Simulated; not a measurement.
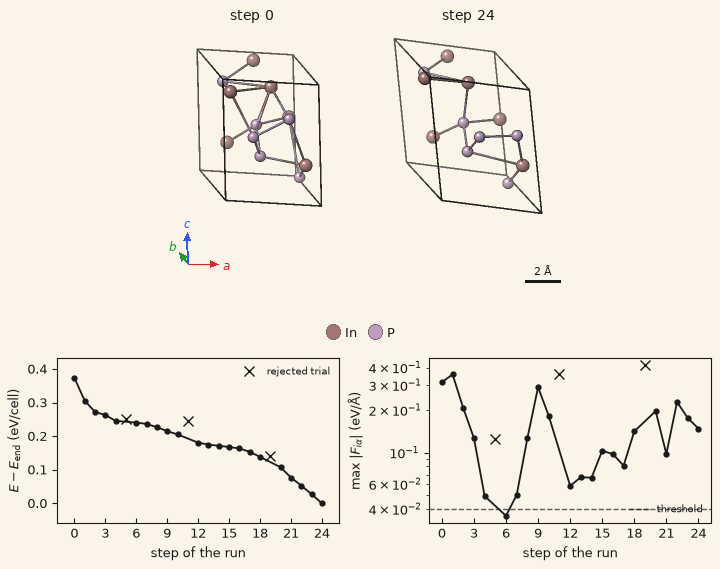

First and last geometry of a relaxation of an amorphous cell of composition InP (coarse preliminary run), with the history of the run. A ball-and-stick model of the cell of the calculation, seen slightly off an axis.

Case: atoms packed at random at 1.16 times the crystal's volume, relaxed further on a centred mesh.

These are results of an electronic-structure code, DFT PBEsol, scalar-relativistic, plane waves, PAW, not measurements. Settings: plane-wave cutoff 420 eV; k-point mesh 4 × 3 × 3; occupations gaussian; smearing width 0.1 eV; no spin polarisation; cell and atoms relaxed; force threshold 0.04 eV/Å; at most 25 steps.

Read the history and describe the run.

Answer. The relaxation stopped without meeting its thresholds, so the last structure isn't shown to be converged. It used up its limit of 25 steps. The largest move relative to the cell is that of a P atom, 1.26 Å along [2 0 −1]. By element the largest moves are P 1.26 Å, In 0.94 Å. The volume changes by +3.5 %, with a 5.618 → 5.838 Å (+3.9 %), b 6.952 → 7.181 Å (+3.3 %), c 7.016 → 7.144 Å (+1.8 %), α 83.8° → 76.2°, β 96.4° → 103.7°, γ 91.3° → 100.3°. Among the contacts that change: In–P 2.935 → 4.594 Å, In–P 2.830 → 4.393 Å, In–P 3.755 → 2.787 Å, In–P 2.605 → 3.501 Å. Bonds break: In–P (2.61 → 3.50 Å). Among the angles between lasting bonds that change: In–In–P 154.9° → 100.0°, In–P–P 149.5° → 103.3°, In–P–In 95.0° → 123.1°. The energy falls by 0.374 eV per cell of the calculation in 21 accepted moves (24 points after the start). The largest force component goes from 0.31 to 0.15 eV/Å. Pressure: 0.47 GPa at the start and −0.08 GPa at the end. The line search rejected the trial steps at points 5, 11, 19 of the run, counted from 0. Cost: 7.2 min on 2 threads of Arm Neoverse V2 (shared host), peak memory 0.65 GiB.

```tsv
step	E − E(0), meV/atom	largest force component, eV/Å	pressure, GPa	volume, Å³/atom	note
0	0.00	0.3148	0.47	22.558	
1	-5.66	0.3577	-0.51	23.237	
2	-8.47	0.2069	-0.19	23.206	
3	-9.22	0.1267	0.23	23.246	
4	-10.69	0.0494	-0.02	23.266	
5	-10.25	0.1248	-0.18	23.253	rejected
6	-11.11	0.0358	0.00	23.241	
7	-11.44	0.0503	0.00	23.197	
8	-12.24	0.1266	-0.04	23.044	
9	-13.25	0.2905	-0.07	22.800	
10	-14.03	0.1818	0.07	22.725	
11	-10.71	0.3596	-0.38	22.779	rejected
12	-16.09	0.0583	-0.10	22.741	
13	-16.58	0.0670	-0.02	22.561	
14	-16.86	0.0665	0.00	22.577	
15	-17.18	0.1031	0.06	22.549	
16	-17.52	0.0978	0.07	22.576	
17	-18.36	0.0810	0.07	22.619	
18	-19.62	0.1415	-0.18	22.797	
19	-19.37	0.4152	0.08	22.745	rejected
20	-22.20	0.1969	0.00	22.743	
21	-24.75	0.0979	0.13	22.794	
22	-26.75	0.2284	0.18	22.975	
23	-28.88	0.1760	0.02	23.364	
24	-31.13	0.1482	-0.08	23.351
```

Limits of the set-up: the periodic images lie only 5.6 Å apart, so the values are limited by the cell's size.
